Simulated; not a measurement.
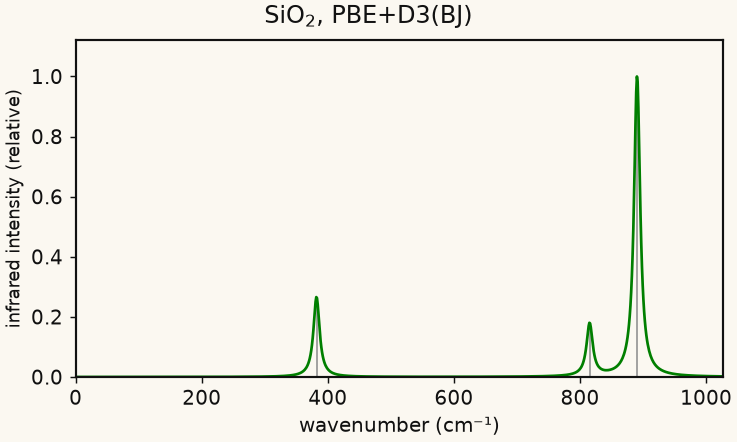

Plotted: infrared spectrum of the zone-centre phonons for SiO₂, space group P-4m2 (No. 115) (cell built by us, not taken from a database). Lines are broadened by Lorentzians of 12 cm⁻¹ full width; the spectrum is scaled to its strongest line. These are zero-field (TO) frequencies; inactive modes don't show.

Structure:
```cif
data_structure
_symmetry_space_group_name_H-M 'P 1'
_symmetry_Int_Tables_number 1
_cell_length_a 2.8259
_cell_length_b 2.8259
_cell_length_c 4.2162
_cell_angle_alpha 90.000
_cell_angle_beta 90.000
_cell_angle_gamma 90.000
_cell_volume 33.67
loop_
_atom_site_label
_atom_site_type_symbol
_atom_site_fract_x
_atom_site_fract_y
_atom_site_fract_z
_atom_site_occupancy
Si1 Si 0.00000 0.00000 0.00000 1
O1 O 0.00000 0.50000 0.20356 1
O2 O 0.50000 0.00000 0.79644 1
```

Computed with an electronic-structure code: infrared-active and silent optical phonons at the zone centre of an insulator with atoms at rest in the given cell, intensity summed over the level, zero macroscopic field, imaginary frequencies are negative; PAW. Level: PBE with D3(BJ), no spin polarisation.

wave cutoff 420 eV; k mesh 8×8×6; occupations fixed; pressure 0 GPa.

Question: Which are the strongest infrared lines?

Answer: The strongest infrared line is at 890.6 cm⁻¹, followed by 382.1 (27 % of it) and 815.3 (17 % of it).

Run time: the PBE+D3(BJ) phonon run behind this took 49 s of wall time on one thread of AMD EPYC 7R43 (Zen 3), with a peak memory of 0.64 GiB. Command: `dft run input.yaml --threads 1 --pin off --max-ram 2560MiB --backend cpu --events-out ev --progress --plain --runs-dir out`. The host was shared, and the program was a development build.
